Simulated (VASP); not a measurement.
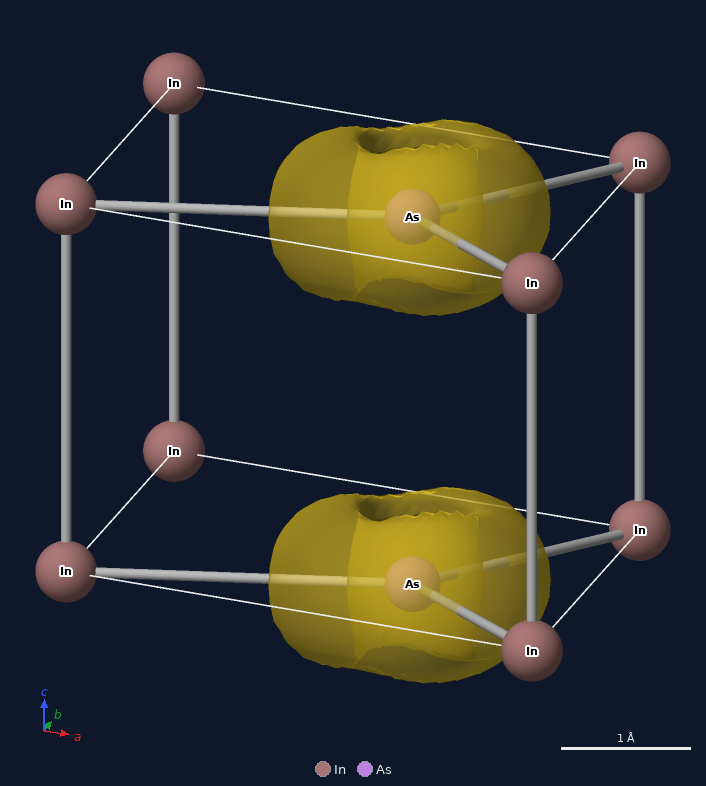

*InAs. Isosurface of the ELF at 0.8 (yellow), seen slightly off an axis. Only the valence region is drawn (cores and ρ < 0.01 e/Å³ removed). Sticks mark near contacts.*

Space group P-6m2; a generated structure, not necessarily the stable one; computed pressure about 2 GPa in this cell.

All numbers below come from Kohn-Sham DFT of a periodic cell, PBE, VASP PAW PBE potentials, recommended in VASP 6.6.1.

In a PAW calculation such maps are meaningful between the atoms, not at the nuclei.

Identify the bonds, lone pairs and shells in this picture.

At this value the surface marks out one region wrapped around As (its valence shell), counted in one cell of 2 atoms. Regions shared between cells count once.

Values along the shortest contacts:
In–As (2.73 Å): the ELF is about 0.50 at the midpoint and 0.30 at its lowest between the atoms. In–In (2.91 Å): the ELF is about 0.40 at the midpoint.

The PBE single point behind this (2 atoms in its input) took 42 s (wall time) on one MPI rank of AMD EPYC 9R45 (Zen 5). Launch command: `mpirun -np 1 vasp_std > vasp.out`. The host was shared, so the time is rough.
